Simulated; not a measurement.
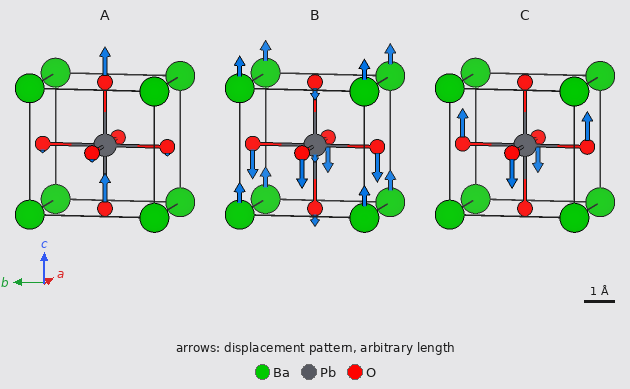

Modes of crystalline BaPbO3 (a generated structure) at a fixed volume, space group Pm-3m (No. 221), at the zone centre (one member of each degenerate set). The blue arrows are the displacements of the atoms (eigenvector over the root of the mass), of arbitrary overall length and sign. Style: ball-and-stick. Shown: the cell of the calculation, from a free direction. Only the shorter bonds are drawn.

All numbers below come from an electronic-structure code, DFT r2SCAN, scalar-relativistic, plane waves, PAW.

The frequencies depend somewhat on the k-mesh and the smearing.

**Give the symmetry species and the selection rules of each.**

A is T₁u, infrared-active by symmetry (567 cm⁻¹). B is T₁u, infrared-active by symmetry (75 cm⁻¹). C is T₂u, silent by symmetry (neither infrared- nor Raman-active) (126 cm⁻¹). The crystal has a centre of inversion, so no mode is both. In a metal the free carriers screen the infrared response.

Cost: the r2SCAN phonon run behind this took 19 min (wall time) on 2 threads of Intel Xeon at 2.5 GHz (Skylake/Cascade Lake), with a peak memory of 4.7 GiB. The host was shared with other jobs. The program was a development build.
